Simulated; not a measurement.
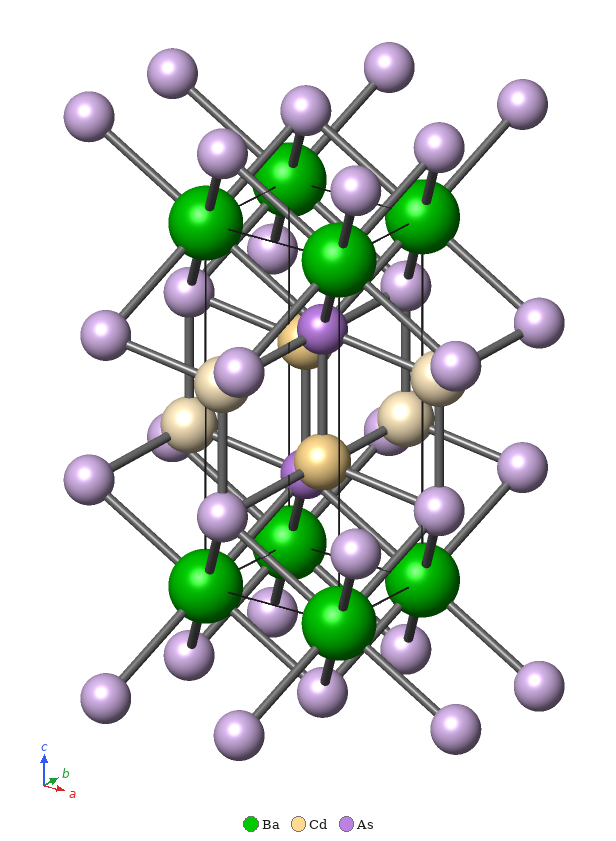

Crystal structure, ball-and-stick style, seen slightly off an axis. Thin lines show the conventional unit cell, with boundary atoms drawn in all their periodic places. Atoms outside the box are added where they are bonded to one inside, in fainter colours.

BaCd₂As₂, CaAl₂Si₂ type, space group P-3m1 (No. 164), a = 4.549 Å, b = 4.549 Å, c = 7.734 Å, α = 90.00°, β = 90.00°, γ = 120.00°. It goes back to a structure type filled with these elements by a generator (whether the compound takes this form wasn't checked). Earlier steps of the study may have refined or changed the cell and positions. The program was used for an electronic-structure calculation on it.

This one geometry was computed with an electronic-structure code (DFT, plane waves, PAW) at six levels of theory: r2SCAN, HSE06, PBE, r2SCAN0, PBE0 and LDA. It was relaxed beforehand with r2SCAN.

Question: Which level gives the highest pressure at this volume, and what does that say about its equilibrium volume?

Answer: Highest: PBE (1.0 GPa), which points to the largest equilibrium volume. Lowest, with the smallest volume: LDA (-3.7 GPa). Levels within 0.5 GPa of each other can't be told apart.

Question: How does the band gap change with the level of theory?

Answer: LDA: a gap of 0.06 eV, direct; PBE: a gap of 0.26 eV, direct; r2SCAN: a gap of 0.71 eV, indirect, though the smallest direct gap is only 3 meV larger; HSE06: a gap of 0.92 eV, direct; PBE0: a gap of 1.47 eV, direct; r2SCAN0: a gap of 1.78 eV, direct.

Question: Collect the results in a table.

Answer:
| level | cutoff (eV) | k-mesh of the run's cell | gap (eV) | pressure (GPa) |
| --- | --- | --- | --- | --- |
| r2SCAN | 500 | 6×6×4 | 0.71 | 0.0 |
| HSE06 | 420 | 6×6×2 | 0.92 | 0.0 |
| PBE | 420 | 6×6×4 | 0.26 | 1.0 |
| r2SCAN0 | 500 | 6×6×2 | 1.78 | -0.5 |
| PBE0 | 420 | 6×6×2 | 1.47 | -0.1 |
| LDA | 420 | 6×6×4 | 0.06 | -3.7 |

Gaps are taken on the k-mesh, the band path or extra points of each run.

Wall-clock times with 5 atoms in the input: LDA single point, 2.3 s; PBE band structure, 4 s; r2SCAN single point, 4.8 s; HSE06 single point, 83 s; PBE0 single point, 86 s; r2SCAN0 single point, 3.2 min. They ran on 4 threads of Intel Xeon Platinum 8375C (Ice Lake). Launch command: `dft run input.yaml --threads 4 --pin off --max-ram 7372MiB --backend cpu --events-out ev --progress --plain --runs-dir out`. The times give a sense of scale, and aren't a controlled comparison. The hosts were shared, and the program was a development build.
